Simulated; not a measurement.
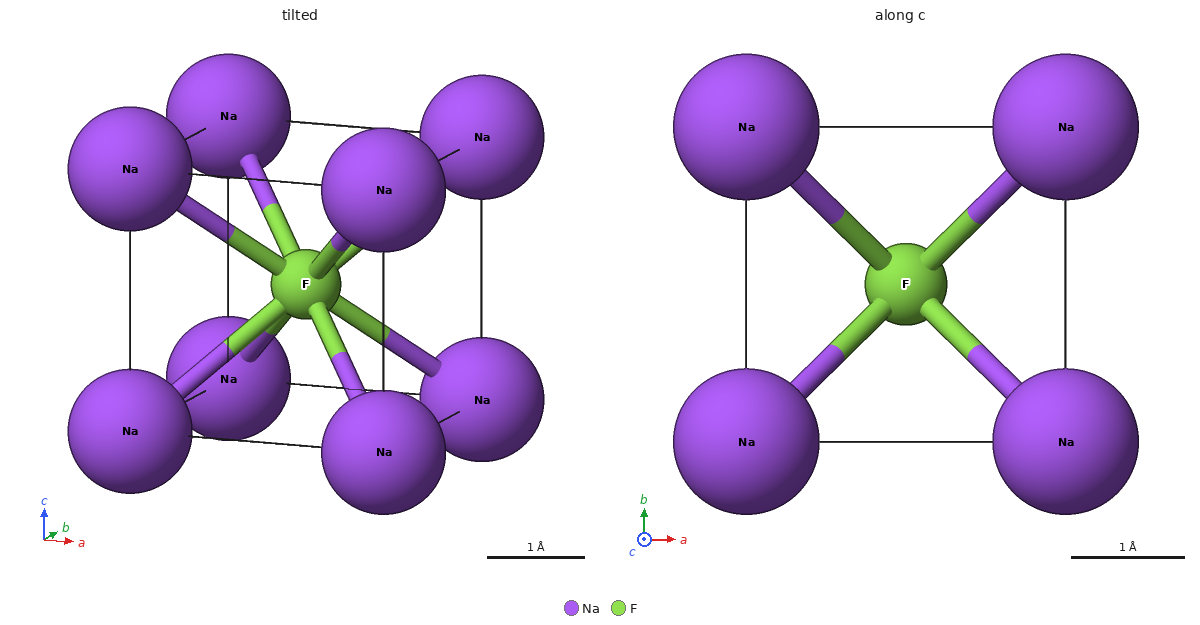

View slightly off an axis and along the c axis, drawn as a ball-and-stick model. Thin lines show the unit cell, with boundary atoms drawn in all their periodic places.

NaF, a = 2.835 Å, b = 2.793 Å, c = 2.793 Å, α = 90.00°, β = 90.00°, γ = 90.00°. Strictly the space group is P4/mmm (No. 123, within 0.01 Å). It is a distorted form of a primitive cubic structure, space group Pm-3m (No. 221) within 0.25 Å: caesium chloride (CsCl, B2) type. The model was built from a structure type filled with these elements by a generator (whether the compound takes this form wasn't checked). The cell was then strained or its atoms displaced on purpose. The program was used for an electronic-structure calculation on it.

This one geometry was computed with an electronic-structure code (DFT, plane waves, PAW) at three levels of theory: r2SCAN, HSE06 and PBE. It was relaxed with r2SCAN and then strained.

**Which level gives the highest pressure at this volume, and what does that say about its equilibrium volume?**

Highest: PBE (3.4 GPa), which points to the largest equilibrium volume. Lowest, with the smallest volume: r2SCAN (-0.8 GPa). Levels within 0.5 GPa of each other can't be told apart.

**How does the band gap change with the level of theory?**

PBE: a gap of 6.00 eV, indirect; r2SCAN: a gap of 6.93 eV, indirect; HSE06: a gap of 8.20 eV, indirect.

**Collect the results in a table.**

| level | cutoff (eV) | k-mesh of the run's cell | gap (eV) | pressure (GPa) |
| --- | --- | --- | --- | --- |
| r2SCAN | 500 | 10×10×10 | 6.93 | -0.8 |
| HSE06 | 420 | 6×6×6 | 8.20 | 0.9 |
| PBE | 420 | 10×10×10 | 6.00 | 3.4 |

Gaps are taken on the k-mesh, the band path or extra points of each run.

Wall times with 2 atoms in the input: PBE single point, 2.1 s; r2SCAN single point, 4.1 s; HSE06 single point, 32 s. They ran on 4 threads (processor not recorded). Launch command: `dft run input.yaml --threads 4 --pin off --max-ram 3686MiB --backend cpu --events-out ev --progress --plain --runs-dir out`. This isn't a like-for-like benchmark. The program was a development build.
